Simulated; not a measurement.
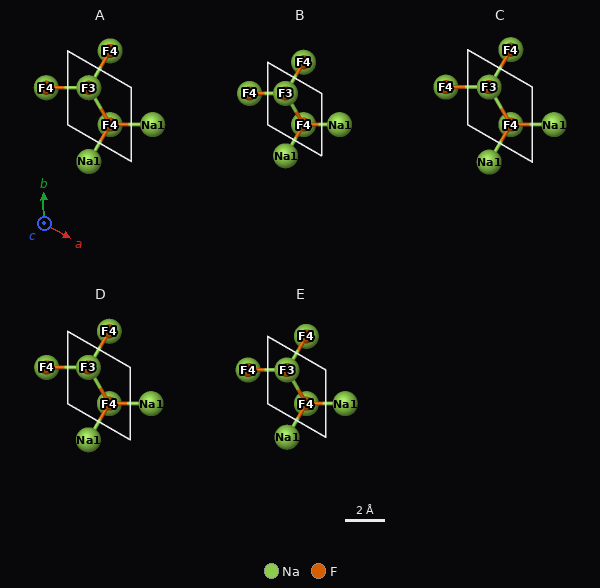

5 geometries from one relaxation of a crystal of NaF (built on the BeO-186 type type), in shuffled order. The picture is a ball-and-stick view of the cell of the calculation, seen along the c axis.

All numbers below come from an electronic-structure code, DFT, PBEsol, plane waves, PAW. Settings: plane-wave cutoff 420 eV; k-point mesh 9 × 9 × 4; occupations fermi dirac; smearing width 0.03 eV; no spin polarisation; cell and atoms relaxed; force threshold 0.01 eV/Å; at most 120 steps.

Question: Put them in the order of the run, from the start to the converged end.

Answer: B, E, D, A, C. They are steps 0, 2, 9, 10, 21, at +1.153 eV per cell of the calculation, +0.408 eV per cell of the calculation, +0.181 eV per cell of the calculation, +0.148 eV per cell of the calculation relative to the last. The largest moves relative to the cell, 0.28 Å, are those of Na and F atoms. Largest moves by element: F 0.28 Å, Na 0.28 Å. The volume changes by +25.8 %, with a = b 3.239 → 3.891 Å (+20.1 %), c 5.260 → 4.585 Å (−12.8 %). Near-neighbour distances that change, for instance: F–Na 3.276 → 2.292 Å, Na–Na 3.239 → 3.891 Å, F–Na 1.984 → 2.292 Å, F–Na 1.978 → 2.246 Å. New near contacts form: F–Na (3.28 → 2.29 Å). Bond angles that change, for instance: F–Na–F 109.1° → 90.0°, Na–F–Na 109.1° → 90.0°, F–Na–F 109.9° → 120.0°. The space group (tolerance 0.01 Å) goes from P6_3mc (No. 186) to P6_3/mmc (No. 194). Over 16 accepted moves (21 points after the start) the energy falls by 1.153 eV per cell of the calculation. The largest force component goes from 0.029 to under 0.0001 eV/Å. The pressure goes from 22.92 to 0.03 GPa. The line search rejected the trial step at point 12 of the run, counted from 0. At 4 points the geometry stayed and the basis and grid were re-selected for the new cell (energy shift of 0.156 eV per cell of the calculation at most each time). Cost: 13 s on 2 threads of AMD EPYC 9R45 96-Core Processor (Zen 5) (shared host), peak memory 0.42 GiB.
